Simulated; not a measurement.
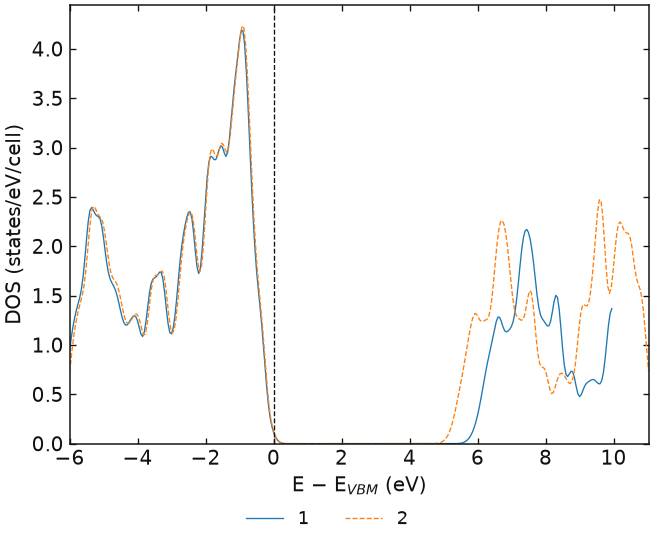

Total densities of states of AlN, space group P6_3mc, 4 atoms in the cell, wurtzite type, hydrostatic strain −3.0%, by two methods on the same cell. The curves are built from the levels of the k mesh with Gaussians 0.3 eV wide, which also blur the band edges. Each is counted from its own valence-band top.

Q: Which curve is which? The methods: PBE, r2SCAN.

A: 1 is r2SCAN; 2 is PBE. r2SCAN gives a gap of 5.74 eV and PBE gives a gap of 5.05 eV.

Settings. r2SCAN: DFT, r2SCAN, plane waves, PAW, no spin polarisation, 12×12×6 k mesh, 500 eV cutoff. PBE: DFT, PBE, plane waves, PAW, no spin polarisation, 12×12×6 k mesh, 420 eV cutoff.

Wall times with 4 atoms in the input: PBE single point, 1.5 s; r2SCAN single point, 3.1 s. They ran on 2 threads of AMD EPYC 7R13 (Zen 3). This isn't a like-for-like benchmark. The hosts were shared, and the program was a development build.
